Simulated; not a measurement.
## Geometry relaxation, with input and output: Ni (part 1 of 2)

The run: geometry relaxation of Ni (I4₁/amd, 2 atoms in the cell). Method and program: DFT, PBE, PAW with the program's default frozen-core files, scalar-relativistic, spin-polarised.

The structure was built on a prototype by a generator; it need not be a known phase. Its volume is 0.83 times that of the source entry. It belongs to a series of runs on one base structure; here: beta_tin relaxed under pressure, PAW files. Figures and captions count atoms from 1; the log counts them from 0 in places.

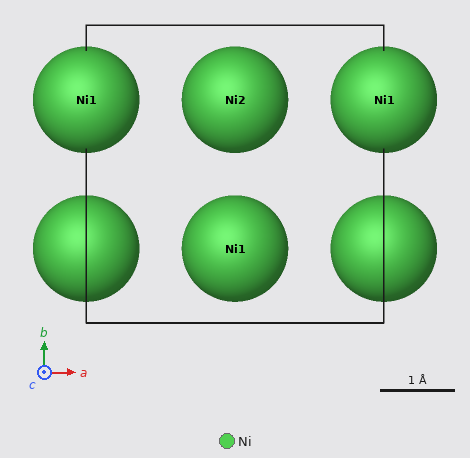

The input geometry (spheres-only view of the cell 2 times as large as that of the calculation, set on its symmetry axes, along the c axis; atoms are numbered from 1 in the order of the input).

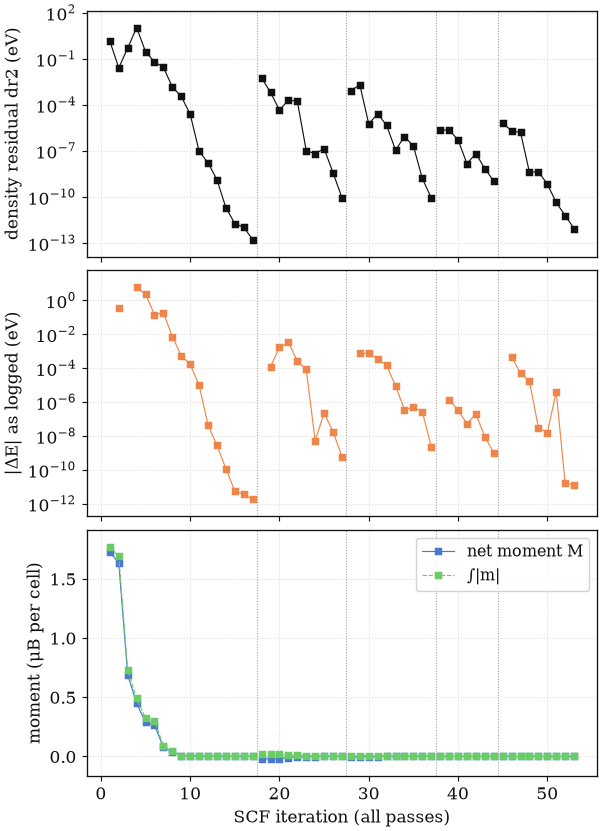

Convergence of the self-consistent field: density residual dr2, size of the energy change and magnetic moment against the SCF iteration. The dotted lines part the SCF passes of the relaxation: geometry steps, rejected trials and re-solves on a re-selected basis. The 5 passes take 7 to 17 iterations each, 53 in all. The net moment goes from 1.7 to 0.0 μB per cell, and ∫|m| falls to zero.

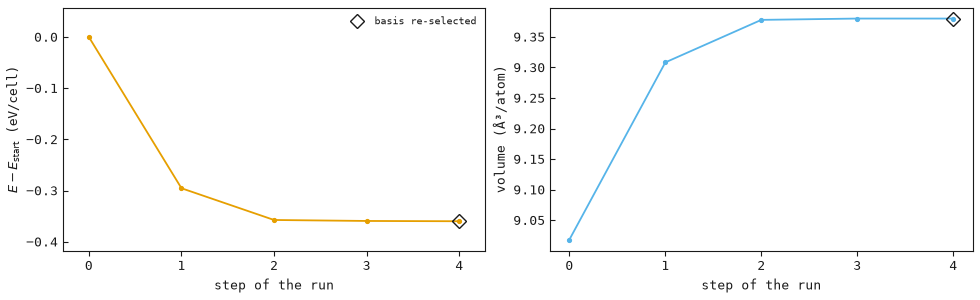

Progress of the relaxation, step by step (the first geometry is step 0 here and step 1 in the log).

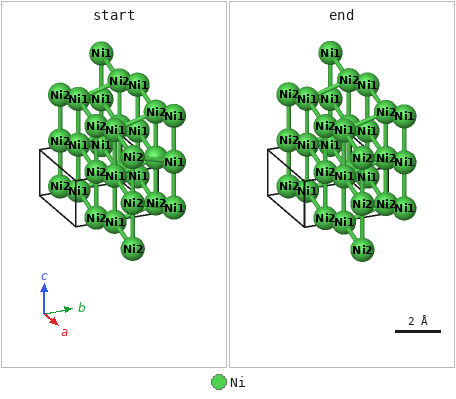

Before (left) and after (right) the relaxation, at one scale (ball-and-stick view of the cell 2 times as large as that of the calculation, set on its symmetry axes, repeated 2 × 1 × 3, seen at an oblique angle). The atoms keep their places relative to the cell (all moves are under 0.005 Å). The drawn cell changes as follows: a = b 4.033 → 4.106 Å (+1.8 %), c 2.218 → 2.225 Å (+0.3 %); the volume changes by +4.0 %. Among the contacts that change: Ni1–Ni2 2.091 → 2.127 Å, Ni1–Ni1 2.218 → 2.225 Å. The space group stays I4_1/amd (No. 141). Over 3 geometry steps the energy falls by 0.359 eV per cell of the calculation. All forces vanish by symmetry, so only the cell relaxes. Pressure: 88.51 GPa at the start and 68.99 GPa at the end. A last SCF at the same geometry on a re-selected plane-wave basis shifts the energy by −0.5 meV per cell of the calculation. (Atoms are counted from 1 in the order of the input.)

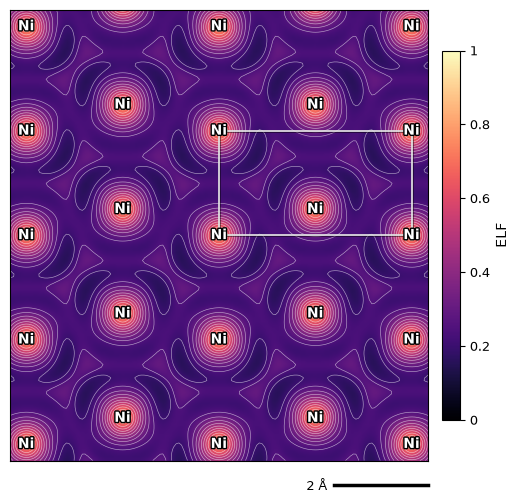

ELF on the (100) plane of the conventional cell. The plane passes through Ni nuclei. Ni–Ni (2.13 Å): the ELF is about 0.25 at the midpoint; no localised pair between them. Ni–Ni (2.23 Å): the ELF is about 0.25 at the midpoint; no localised pair between them. The strong features right at Ni lie inside the PAW spheres (semicore, d or f shells) and say nothing about bonding. In a PAW calculation such maps are meaningful between the atoms, not at the nuclei.

These pictures come from the run below.

Input
```yaml
crystal:
  lattice:
    - [-2.0163907227, 2.0163907227, 1.1090148975]
    - [2.0163907227, -2.0163907227, 1.1090148975]
    - [2.0163907227, 2.0163907227, -1.1090148975]
  atoms:
    - { symbol: Ni, position: [-0.375, -0.125, -0.25], spin: 1.0 }
    - { symbol: Ni, position: [0.375, 0.125, 0.25], spin: 1.0 }
magnetization:
  spin_polarized: true
kpoints:
  mp_grid: { grid: [19, 19, 19] }
scf:
  occupations: { method: fermi_dirac, width: 0.08 }
hamiltonian:
  xc: pbe
  pseudopotentials: { kind: paw }
output:
  forces: true
  stress: true
  eigenvalues: true
  write_density: true
  write_potential: true
  elf: true
  volumetric_format: npy
relax:
  f_tol: 0.005
  max_steps: 40
  cell: { p_target: 69.0, stress_tol: 0.035 }
```

Launched with:
```bash
dft run input.yaml --threads 2 --pin off --max-ram 7168MiB --backend cpu --events-out ev --progress --plain --runs-dir out
```

What the program printed
```
Engine: dft, aarch64-unknown-linux-gnu
Pseudopotentials: kind: paw
Pseudopotential: Ni, paw, valence charge 18, recommended cutoff 420 eV (normal), Ni.paw
Functional definition: PBE
  parameter kappa = 0.804
  parameter beta = 0.06672455060314922
  exchange = pbe_x(kappa = kappa, mu = beta*pi^2/3)
  correlation = pbe_c(beta = beta)
Crystal: 2 atoms, lattice volume = 18.036 Å³
Basis set: ecut = 420 eV, 351 PW (Γ), exchange–correlation on 48×48×48 points (8 copies of the dense FFT grid, shifted against one another)
Bands: 23, of which v1, the nominal top of the filled ones, is band 18 counted from 1 (17 counted from 0)
Symmetry: 16 space group operations
Space group: I41/amd (ITA 141), of the structure as read, at distance tolerance 2.6e-5 Å
Magnetic group: BNS 141.551 (UNI 1211), of the structure as read, at distance tolerance 2.6e-5 Å
k-points: 550 of 6859
Non-local potential: Ni, projectors of the file, l = 0: 3, l = 1: 2, l = 2: 3, l = 3: 1
PAW form: soft (Blöchl's): semilocal exchange-correlation on the pseudo side does not see the compensation charge
PAW one-centre angular grid: Ni, 590 points (default); XC on 64 Gauss nodes
Initial density: superposition of atomic densities (chi_scale 0.1, normalization cell)
Starting moments: Σ|m| = 2 μB on 2 of 2 sites
Initial wavefunctions: pseudopotential atomic-orbital guess
Functional: x = pbe(κ = 0.804, μ = 0.2195149727645171), c = pbe(β = 0.06672455060314922)
SCF iter   1: F=—  HF=-11673.619810 eV  |F-HF|=—  |Δ(HF+E_count)|=         —  Δρ=6.44e-2 (↑5.57e-2 ↓6.44e-2)  dr2=1.42e0  dr2_m=1.50e-2  M=1.726 μB ∫|m|=1.768 μB  β_m=0.30  ethr=3.10e-3  ⟨swp⟩=5.3  Hψ=94338  notcnv=0
Mixer restart at iter 1: flushing history
preconditioner: auto → none  [metal: Δε(μ)=0.002 eV  Ē_g=10.675 eV  σ=0.080 eV  W_gap=0.01  n_scr=4 (ndim 8)  ℏωp=39.1 eV  f_vac=0.000  D(μ)=2.64/eV (n_scr^D=44)  sad-step TF]
SCF iter   2: F=—  HF=-11673.955390 eV  |F-HF|=—  |Δ(HF+E_count)|=   3.36e-1  Δρ=1.76e-2 (↑1.42e-2 ↓1.76e-2)  dr2=2.58e-2  dr2_m=1.30e-2  M=1.632 μB ∫|m|=1.689 μB  β_m=0.29  ethr=3.10e-3  ⟨swp⟩=2.6  Hψ=44643  notcnv=0  defer=38
SCF iter   3: F=—  HF=-11673.566658 eV  |F-HF|=—  |Δ(HF+E_count)|=         —  Δρ=1.23e-1 (↑1.23e-1 ↓6.40e-2)  dr2=5.00e-1  dr2_m=1.39e0  M=0.689 μB ∫|m|=0.725 μB  β_m=1.00  ethr=7.17e-5  ⟨swp⟩=2.0  Hψ=41285  notcnv=0  defer=38
Mixer restart at iter 3: flushing history
SCF iter   4: F=—  HF=-11679.567187 eV  |F-HF|=—  |Δ(HF+E_count)|=    6.00e0  Δρ=1.88e-1 (↑1.48e-1 ↓1.88e-1)  dr2=1.09e1  dr2_m=8.13e-2  M=0.447 μB ∫|m|=0.489 μB  β_m=0.29  ethr=1.39e-4  ⟨swp⟩=4.1  Hψ=76210  notcnv=0  defer=38
SCF iter   5: F=—  HF=-11677.267257 eV  |F-HF|=—  |Δ(HF+E_count)|=    2.30e0  Δρ=6.15e-2 (↑6.15e-2 ↓1.17e-2)  dr2=2.90e-1  dr2_m=1.61e-1  M=0.287 μB ∫|m|=0.324 μB  β_m=0.27  ethr=1.39e-4  ⟨swp⟩=4.5  Hψ=87051  notcnv=0  defer=199
SCF iter   6: F=—  HF=-11677.120994 eV  |F-HF|=—  |Δ(HF+E_count)|=   1.46e-1  Δρ=3.61e-2 (↑1.76e-2 ↓3.61e-2)  dr2=6.36e-2  dr2_m=1.13e-1  M=0.265 μB ∫|m|=0.300 μB  β_m=0.55  ethr=1.39e-4  ⟨swp⟩=2.7  Hψ=61343  notcnv=0  defer=80
SCF iter   7: F=—  HF=-11677.309180 eV  |F-HF|=—  |Δ(HF+E_count)|=   1.88e-1  Δρ=1.68e-2 (↑1.68e-2 ↓2.35e-3)  dr2=2.80e-2  dr2_m=1.12e-2  M=0.075 μB ∫|m|=0.089 μB  β_m=0.78  ethr=1.39e-4  ⟨swp⟩=2.3  Hψ=46261  notcnv=0  defer=80
SCF iter   8: F=—  HF=-11677.301821 eV  |F-HF|=—  |Δ(HF+E_count)|=   7.36e-3  Δρ=5.95e-3 (↑3.01e-3 ↓5.95e-3)  dr2=1.48e-3  dr2_m=3.20e-3  M=0.039 μB ∫|m|=0.046 μB  β_m=0.76  ethr=7.77e-5  ⟨swp⟩=2.3  Hψ=40349  notcnv=0  defer=85
SCF iter   9: F=—  HF=-11677.301270 eV  |F-HF|=—  |Δ(HF+E_count)|=   5.50e-4  Δρ=1.23e-3 (↑1.23e-3 ↓7.12e-4)  dr2=3.56e-4  dr2_m=1.44e-5  M=0.005 μB ∫|m|=0.006 μB  β_m=0.87  ethr=4.12e-6  ⟨swp⟩=1.9  Hψ=33900  notcnv=0  defer=80
SCF iter  10: F=—  HF=-11677.301438 eV  |F-HF|=—  |Δ(HF+E_count)|=   1.67e-4  Δρ=5.18e-4 (↑5.18e-4 ↓7.47e-5)  dr2=2.45e-5  dr2_m=1.19e-5  M=0.003 μB ∫|m|=0.004 μB  β_m=0.93  ethr=9.89e-7  ⟨swp⟩=2.0  Hψ=35320  notcnv=0  defer=80
SCF iter  11: F=—  HF=-11677.301448 eV  |F-HF|=—  |Δ(HF+E_count)|=   9.94e-6  Δρ=7.79e-5 (↑5.17e-5 ↓7.79e-5)  dr2=9.59e-8  dr2_m=6.75e-7  M=0.001 μB ∫|m|=0.001 μB  β_m=0.94  ethr=6.82e-8  ⟨swp⟩=2.1  Hψ=38620  notcnv=0  defer=80
SCF iter  12: F=—  HF=-11677.301448 eV  |F-HF|=—  |Δ(HF+E_count)|=   4.30e-8  Δρ=1.36e-5 (↑4.53e-6 ↓1.36e-5)  dr2=1.68e-8  dr2_m=9.06e-9  M=-0.000 μB ∫|m|=0.000 μB  β_m=0.90  ethr=2.66e-10  ⟨swp⟩=2.1  Hψ=44928  notcnv=0  defer=80
SCF iter  13: F=—  HF=-11677.301448 eV  |F-HF|=—  |Δ(HF+E_count)|=   2.77e-9  Δρ=4.49e-6 (↑1.53e-6 ↓4.49e-6)  dr2=1.34e-9  dr2_m=1.23e-9  M=-0.000 μB ∫|m|=0.000 μB  β_m=0.95  ethr=4.68e-11  ⟨swp⟩=1.7  Hψ=30611  notcnv=0  defer=80
SCF iter  14: F=—  HF=-11677.301448 eV  |F-HF|=—  |Δ(HF+E_count)|=  1.18e-10  Δρ=7.13e-7 (↑7.13e-7 ↓3.87e-7)  dr2=2.02e-11  dr2_m=3.85e-11  M=-0.000 μB ∫|m|=0.000 μB  β_m=0.98  ethr=3.73e-12  ⟨swp⟩=1.6  Hψ=31823  notcnv=0  defer=80
iter 15 did not close the SCF: its close was put off until two iterations running show no level that it waits for move by more than its bar (scf_convergence_deferred on its scf_iter line)
SCF iter  15: F=-11677.301448 eV  HF=-11677.301448 eV  |F-HF|=1.82e-12  |Δ(HF+E_count)|=  5.46e-12  Δρ=9.54e-8 (↑9.54e-8 ↓8.26e-8)  dr2=1.87e-12  dr2_m=2.55e-14  M=-0.000 μB ∫|m|=0.000 μB  β_m=0.99  ethr=1.00e-12  ⟨swp⟩=5.5  Hψ=128746  notcnv=0
iter 16 did not close the SCF: its close was put off until two iterations running show no level that it waits for move by more than its bar (scf_convergence_deferred on its scf_iter line)
SCF iter  16: F=-11677.301448 eV  HF=-11677.301448 eV  |F-HF|=3.64e-12  |Δ(HF+E_count)|=  3.64e-12  Δρ=7.21e-8 (↑7.21e-8 ↓6.54e-8)  dr2=1.07e-12  dr2_m=6.56e-15  M=0.000 μB ∫|m|=0.000 μB  β_m=0.75  ethr=1.00e-12  ⟨swp⟩=4.1  Hψ=112494  notcnv=0
SCF iter  17: F=-11677.301448 eV  HF=-11677.301448 eV  |F-HF|=1.82e-12  |Δ(HF+E_count)|=  1.82e-12  Δρ=2.85e-8 (↑2.85e-8 ↓2.63e-8)  dr2=1.69e-13  dr2_m=8.36e-16  M=0.000 μB ∫|m|=0.000 μB  ethr=1.00e-12  ⟨swp⟩=3.2  Hψ=95887  notcnv=0
the search or the solves at the SCF's close seem to have found levels that the self-consistency loop had missed (the run counts 4). By its estimate they hold under 1e-12 electrons; where the run keeps them, the occupations were computed again with them
WARN: the starting moments were not kept: the SCF closed with an absolute magnetisation of 1.0e-7 μB, where they sum to 2 μB in size (2 sites). That is at most 0.1 of that sum. Measured as dr2_m measures the in/out step, that magnetisation stands 1.5e-14 eV from none, at or under the dr2_threshold of 1.0e-7 eV: it is no larger than a step whose dr2_m would equal this threshold. The system may hold no moment; this SCF shows only that its start led to no more than that. To try another start: raise the starting moments (crystal.atoms[].spin, magnetization.per_species, magnetization.initial_magnetization, or on a non-collinear deck that types none of these the spinor_matrix: blocks that start its atoms; where the total moment is fixed, keep their sum and leave initial_magnetization as it is; typed ones take the place of any that the run laid by itself, positive ones on a crystal's lanthanoids without a Hubbard term where scf.initial_density.shell_occupations: [] is typed) or, if the notice of its spin-set hold's release reads "site moments contracting" or "site moments show no strong build", lengthen the hold (scf.mixing.spin_hold: { on: { confirm: 4 } }). Each may lead to a state that holds a moment. A second SCF, from the converged charge density, with the starting moments and any scf.initial_density.shell_occupations laid on it anew, would have followed, and was not run: the deck does not ask for one (magnetization.retry_lost_moments is false, the default). To let it run, set magnetization.retry_lost_moments: true and run the deck again, where that key's refused combinations let it; where memory then withholds it, that run's warning says so.
SCF 1 converged in 17 iterations: F = -11677.301448 eV  dr2 = 1.69e-13
  greatest PAW one-centre occupation: 1.001 electrons in one spin orbital (limit 2), on the Ni atom at site 1 (counted from 0), in its partial waves of l = 1
relax step   1: F+E_penalty+E_count = -11677.30144750 eV  Δ(F+E_penalty+E_count) = +0.000e0 eV  max|allowed force component| = 2.776e-17 eV/Å  Δτ_max = 0.0000 Å  P = +88.511 GPa  Ω = 18.036 Å³  (17 SCF iters, accepted)
Crystal: 2 atoms, lattice volume = 18.616 Å³
Initial density: handed on by an earlier stage of this run
Starting moments: Σ|m| = 2 μB on 2 of 2 sites; this step starts from the density that it was given
Initial wavefunctions: those handed on with the density
iter 1 solved again at ethr=1.55e-5 eV; its pass at ethr=3.10e-3 eV (dr2=5.59e-3 eV) is discarded
SCF iter   1: F=—  HF=-11677.591679 eV  |F-HF|=—  |Δ(HF+E_count)|=         —  Δρ=4.69e-3 (↑4.69e-3 ↓3.55e-3)  dr2=5.65e-3  dr2_m=7.70e-4  M=-0.023 μB ∫|m|=0.023 μB  β_m=0.30  ethr=1.55e-5  ⟨swp⟩=1.2  Hψ=136847  notcnv=0
preconditioner: auto → none  [metal: Δε(μ)=0.001 eV  Ē_g=11.318 eV  σ=0.080 eV  W_gap=0.00  n_scr=4 (ndim 8)  ℏωp=38.5 eV  f_vac=0.000  D(μ)=2.89/eV (n_scr^D=44)]
SCF iter   2: F=—  HF=-11677.591558 eV  |F-HF|=—  |Δ(HF+E_count)|=   1.21e-4  Δρ=2.30e-3 (↑2.07e-3 ↓2.30e-3)  dr2=6.43e-4  dr2_m=4.27e-4  M=-0.020 μB ∫|m|=0.020 μB  β_m=0.28  ethr=1.55e-5  ⟨swp⟩=2.0  Hψ=36124  notcnv=0
SCF iter   3: F=—  HF=-11677.593256 eV  |F-HF|=—  |Δ(HF+E_count)|=   1.70e-3  Δρ=1.41e-3 (↑1.41e-3 ↓1.22e-3)  dr2=4.54e-5  dr2_m=2.52e-4  M=-0.020 μB ∫|m|=0.020 μB  β_m=0.54  ethr=1.79e-6  ⟨swp⟩=2.1  Hψ=38503  notcnv=0
SCF iter   4: F=—  HF=-11677.596624 eV  |F-HF|=—  |Δ(HF+E_count)|=   3.37e-3  Δρ=1.44e-3 (↑3.78e-4 ↓1.44e-3)  dr2=2.06e-4  dr2_m=1.11e-4  M=-0.010 μB ∫|m|=0.010 μB  β_m=0.69  ethr=1.26e-7  ⟨swp⟩=2.0  Hψ=45891  notcnv=0
SCF iter   5: F=—  HF=-11677.596889 eV  |F-HF|=—  |Δ(HF+E_count)|=   2.65e-4  Δρ=1.21e-3 (↑2.58e-4 ↓1.21e-3)  dr2=1.72e-4  dr2_m=6.12e-5  M=-0.007 μB ∫|m|=0.008 μB  β_m=0.84  ethr=1.26e-7  ⟨swp⟩=1.5  Hψ=28562  notcnv=0
SCF iter   6: F=—  HF=-11677.596973 eV  |F-HF|=—  |Δ(HF+E_count)|=   8.38e-5  Δρ=2.86e-4 (↑2.68e-4 ↓2.86e-4)  dr2=1.05e-7  dr2_m=1.31e-5  M=-0.003 μB ∫|m|=0.004 μB  β_m=0.92  ethr=1.26e-7  ⟨swp⟩=2.1  Hψ=42140  notcnv=0
SCF iter   7: F=—  HF=-11677.596973 eV  |F-HF|=—  |Δ(HF+E_count)|=   5.27e-9  Δρ=1.77e-4 (↑1.77e-4 ↓1.50e-4)  dr2=6.59e-8  dr2_m=4.55e-6  M=-0.002 μB ∫|m|=0.002 μB  β_m=0.96  ethr=2.93e-10  ⟨swp⟩=2.3  Hψ=48379  notcnv=0
SCF iter   8: F=—  HF=-11677.596973 eV  |F-HF|=—  |Δ(HF+E_count)|=   2.26e-7  Δρ=2.53e-5 (↑2.53e-5 ↓1.12e-5)  dr2=1.44e-7  dr2_m=9.63e-9  M=-0.000 μB ∫|m|=0.000 μB  β_m=0.98  ethr=1.83e-10  ⟨swp⟩=2.1  Hψ=44901  notcnv=0
iter 9 did not close the SCF: its close was put off for a magnetic moment that had not settled (scf_convergence_deferred on its scf_iter line)
SCF iter   9: F=-11677.596973 eV  HF=-11677.596973 eV  |F-HF|=3.07e-9  |Δ(HF+E_count)|=   1.82e-8  Δρ=4.19e-6 (↑4.19e-6 ↓2.10e-6)  dr2=3.80e-9  dr2_m=2.43e-10  M=-0.000 μB ∫|m|=0.000 μB  β_m=0.98  ethr=1.83e-10  ⟨swp⟩=6.0  Hψ=154971  notcnv=0
SCF iter  10: F=-11677.596973 eV  HF=-11677.596973 eV  |F-HF|=6.55e-11  |Δ(HF+E_count)|=  5.91e-10  Δρ=4.97e-7 (↑4.97e-7 ↓4.40e-7)  dr2=9.01e-11  dr2_m=5.49e-13  M=-0.000 μB ∫|m|=0.000 μB  ethr=1.06e-11  ⟨swp⟩=5.0  Hψ=134511  notcnv=0
the starting moments were not kept: the SCF closed with an absolute magnetisation of 2.7e-6 μB, where they sum to 2 μB in size (2 sites). That is at most 0.1 of that sum. Measured as dr2_m measures the in/out step, that magnetisation stands 9.9e-12 eV from none, at or under the dr2_threshold of 2.0e-7 eV: it is no larger than a step whose dr2_m would equal this threshold.
SCF 2 converged in 10 iterations: F = -11677.596973 eV  dr2 = 9.01e-11
relax step   2: F+E_penalty+E_count = -11677.59697298 eV  Δ(F+E_penalty+E_count) = -2.955e-1 eV  max|allowed force component| = 4.857e-17 eV/Å  Δτ_max = 0.0000 Å  P = +72.575 GPa  Ω = 18.616 Å³  energy of the carried Pulay correction = -4.702e-4 eV  (10 SCF iters, dr2 threshold 2.00e-7 eV, accepted)
Crystal: 2 atoms, lattice volume = 18.756 Å³
iter 1 solved again at ethr=2.98e-6 eV; its pass at ethr=3.10e-3 eV (dr2=1.07e-3 eV) is discarded
```

The run behind this (2 atoms in its input) took 3.3 min on 2 threads of Arm Neoverse N1, with a peak memory of 0.65 GiB. The host was shared, so the time is rough. The program was a development build.
